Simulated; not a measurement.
# Calculations on ScB2

**1. Relaxation**

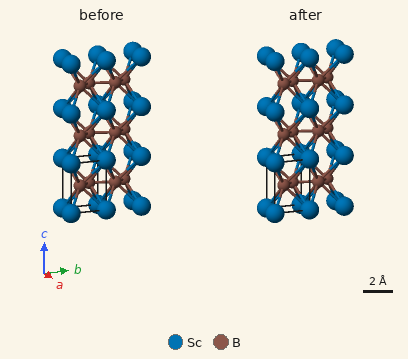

The structure of crystalline ScB2 (built on the AlB2 type) before (left) and after (right) a relaxation, at one scale.

A ball-and-stick model of the cell of the calculation, repeated 1 × 2 × 3 with one cell outlined, seen slightly off an axis.

Level of theory: DFT PBE, scalar-relativistic, plane waves, PAW.

Input
```yaml
crystal:
  lattice:
    - [3.1938695064, 0.0, 0.0]
    - [-1.5969347532, 2.7659721289, 0.0]
    - [0.0, 0.0, 3.4582007364]
  atoms:
    - { symbol: Sc, position: [0.0, 0.0, 0.0] }
    - { symbol: B, position: [0.3333333333, 0.6666666667, 0.5] }
    - { symbol: B, position: [0.6666666667, 0.3333333333, 0.5] }
basis:
  ecutwfc: 420
  ecutrho_ratio: 4
kpoints:
  mp_grid: { grid: [12, 12, 10] }
hamiltonian:
  xc: pbe
scf:
  occupations: { method: gaussian, width: 0.05 }
output:
  forces: true
  stress: true
  eigenvalues: true
relax:
  f_tol: 0.01
  max_steps: 60
  cell: { stress_tol: 0.04 }
```

Launched with:
```bash
dft run input.yaml --threads 2 --pin off --max-ram 2662MiB --backend cpu --events-out ev --progress --plain --runs-dir out
```

Describe what moved and what it gained.

Answer. No atom moves by more than 0.005 Å relative to the cell. Cell: a = b 3.194 → 3.144 Å (−1.6 %), c 3.458 → 3.520 Å (+1.8 %). Volume −1.4 %. Some distances before and after: Sc1–Sc1 3.194 → 3.144 Å, B2–B3 1.844 → 1.815 Å. The space group stays P6/mmm (No. 191). After 4 accepted moves (5 points after the start) the energy has fallen by 10.1 meV per atom. All forces vanish by symmetry, so only the cell relaxes. The pressure goes from −3.34 to −0.01 GPa. At 1 point the geometry stayed and the basis and grid were re-selected for the new cell (energy shift of 0.1 meV per atom at most each time).

**2. A change**

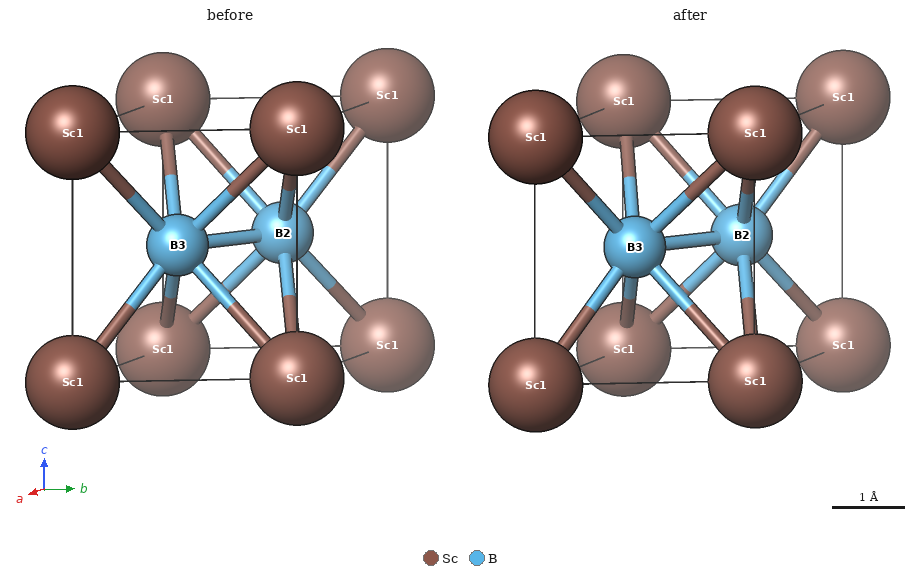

Left: crystalline ScB2 (built on the AlB2 type). Right: the same structure after one change, at the same scale. A ball-and-stick model of the cell of the calculation, seen slightly off an axis.

All numbers below come from an electronic-structure code, DFT PBE, scalar-relativistic, plane waves, PAW. Set-up: plane-wave cutoff 420 eV; k-point mesh 12 × 12 × 10; occupations gaussian; smearing width 0.05 eV; no spin polarisation.

What distinguishes the right structure from the left one?

Answer. The cell is strained by +1.7 % roughly along [3 1 −1], −1.4 % along [2 1 3], −2.2 % along b (volume −2.0 %) and atoms are displaced by up to 0.04 Å (root mean square over those that move 0.03 Å) relative to the cell: B3 0.04 Å roughly along [−1 −3 1], Sc1 0.02 Å along [1 1 0]. No relaxation follows.

How do the computed properties respond?

Answer. Energy change: +24.3 meV per atom. Pressure: 0.0 GPa before, 4.6 GPa after. The principal stresses (compression positive) are 12.5 GPa along b, 6.9 GPa along [2 1 3], −5.6 GPa roughly along [3 1 −1]. The largest force is 0.92 eV/Å, on B3, roughly along [1 3 0]. The forces mostly point back along the displacements (cosine −0.97). Near-neighbour distances before and after: B–B 1.815 → 1.735 to 1.844 Å, B–Sc 2.528 → 2.458 to 2.572 Å. The space group (tolerance 0.01 Å) goes from P6/mmm (No. 191) to P1 (No. 1).

**3. Distortion**

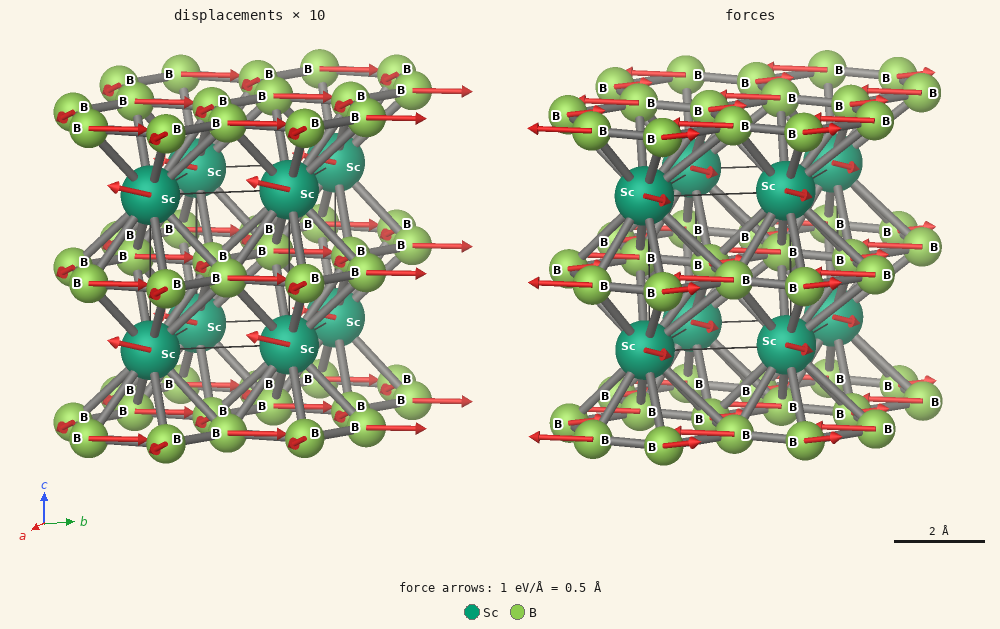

Left: a crystal of ScB$_{2}$ (built on the AlB2 type), with red arrows for the displacements applied to it (without the part that the change of the cell carries along). Right: the displaced structure with the computed forces. Besides, the cell is strained by +1.9 % roughly along [1 3 0], +1.4 % roughly along [3 1 −1], −0.9 % along [1 1 3] (volume +2.5 %). The picture is a ball-and-stick view of the cell of the calculation, seen slightly off an axis.

Level of theory: DFT PBE, scalar-relativistic, plane waves, PAW. (plane-wave cutoff 420 eV; k-point mesh 12 × 12 × 10; occupations gaussian; smearing width 0.05 eV; no spin polarisation)

Q: How do the forces relate to the distortion?

A: Atoms are displaced by up to 0.13 Å (root mean square over those that move 0.11 Å) relative to the cell: Sc 0.11 Å along [1 −3 1]. No relaxation follows. The energy rises by 115 meV per atom. Pressure: 0.0 GPa before, −1.3 GPa after. The principal stresses (compression positive) are 5.3 GPa roughly along [1 0 3], −3.9 GPa roughly along [3 1 −1], −5.3 GPa roughly along b. The largest force is 2.9 eV/Å, on a B atom. The forces mostly point back along the displacements (cosine −0.95). Near-neighbour distances before and after: B–Sc 2.528 → 2.384 to 2.735 Å, B–B 1.815 → 1.669 to 1.952 Å. The space group (tolerance 0.01 Å) goes from P6/mmm (No. 191) to P1 (No. 1).

Wall time of the runs with 3 atoms in the input: PBE cell relaxation, 9.5 s; PBE single point (2 runs), 13 s each. They ran on 2 threads of Arm Neoverse V1. The times give a sense of scale, and aren't a controlled comparison. The hosts were shared with other jobs. The program was a development build.
